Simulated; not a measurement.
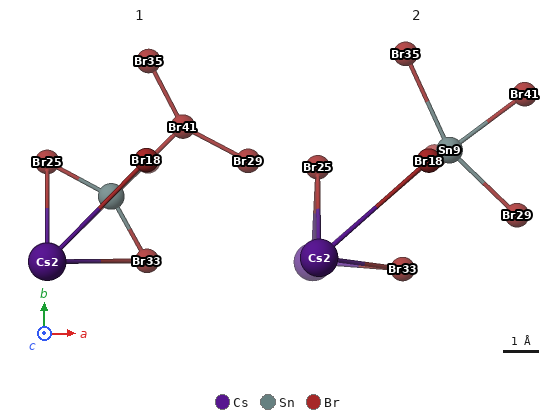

Two geometries of a defect cell of composition Cs8Sn8Br25 (cell charge +1), drawn at one scale. One is the start of a relaxation, the other its converged end. A ball-and-stick model of the atoms within 4.2 Å of the atom that moves most (axes of the cell of the calculation (origin shifted)), seen along the c axis.

Theory: DFT, PBEsol, PAW, plane waves. Set-up: plane-wave cutoff 420 eV; k-point mesh 1 × 1 × 1; mesh shifted by (0.25, 0.25, 0.25); no spin polarisation; atoms relaxed in a fixed cell; force threshold 0.03 eV/Å; at most 80 steps.

Q: Which of the two is the end point?

A: Structure 2 is the relaxed one. A Sn atom moves most: 2.20 Å along [3 2 0]. Largest moves by element: Sn 2.20 Å, Br 2.08 Å, Cs 0.50 Å. The cell stays as it was. Near-neighbour distances that change, for instance: Br–Sn 2.086 → 3.808 Å, Br–Sn 2.113 → 3.662 Å, Br–Br 2.119 → 3.604 Å, Br–Br 2.110 → 3.475 Å. New near contacts form: Br–Sn (4.02 → 3.03 Å), Br–Sn (4.05 → 2.69 Å). Near contacts open: Br–Br (2.11 → 3.48 Å), Br–Br (2.12 → 3.60 Å), Br–Sn (2.09 → 3.81 Å), Br–Sn (2.11 → 3.66 Å). Among the angles between lasting bonds that change: Br–Sn–Br 64.3° → 101.7°. After 24 geometry steps the energy has fallen by 11.554 eV per cell of the calculation. Largest force component: 11 eV/Å at the start, 0.016 eV/Å at the end.

Limits of the set-up: the cell is charged, on a uniform background, and energies carry no finite-size correction.

The PBEsol relaxation behind this (41 atoms in its input) needed 4.5 min on 7 threads of Arm Neoverse V2. Command: `dft run in.yaml --threads 7 --pin off --max-ram 13300MiB --runs-dir r --events-out ev --progress --plain`. The host was shared, so the time is rough. The program was a development build.
